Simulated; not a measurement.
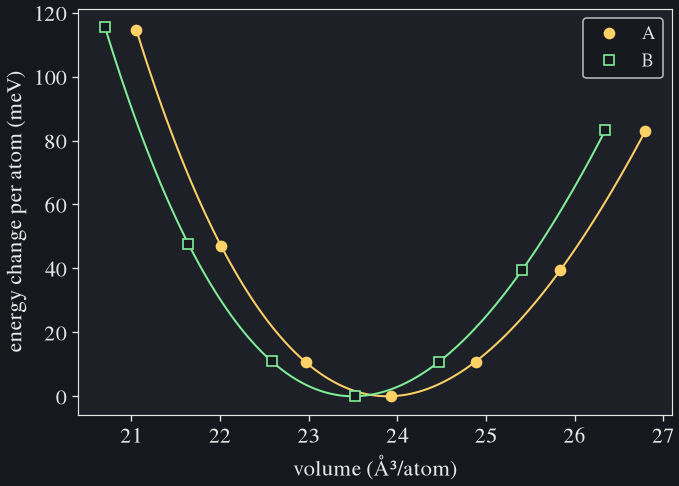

The figure compares two calculations of the energy against volume, each curve from its own zero. The first is for Zr, space group P6/mmm (No. 191).

The cell holds 3 atoms.

Computed with an electronic-structure code: plane-wave DFT, scalar-relativistic PAW made under PBE with cores redone for the functional, no dispersion; the given relaxed cell is scaled uniformly, energy at zero smearing counts from the unscaled cell, pressure at the given Fermi-Dirac smearing is positive in compression. Level: revPBE, no spin polarisation.

wave cutoff 420 eV; smearing width 0.1 eV; k mesh 8×8×11.

In the second, the level changes from revPBE to BLYP, each curve being scaled from that level's own relaxed cell. The second calculation uses k mesh 10×10×13.

Which of A and B is the second calculation, and what did the change do?

Answer. A. The equilibrium volume rises from 23.50 to 23.89 Å³/atom (+1.7 %) and the bulk modulus falls from 92.0 to 89.9 GPa (−2.3 %).

V0 and the bulk modulus come from third-order Birch–Murnaghan fits.

Wall times with 3 atoms in the input: revPBE equation of state (7 runs), 2.2 to 3.4 s each on 2 threads of Arm Neoverse V1; BLYP equation of state (7 runs), 3.5 to 6.3 s each on 2 threads (processor not recorded). This isn't a like-for-like benchmark. Some hosts were shared, so the times are rough. The program was a development build.
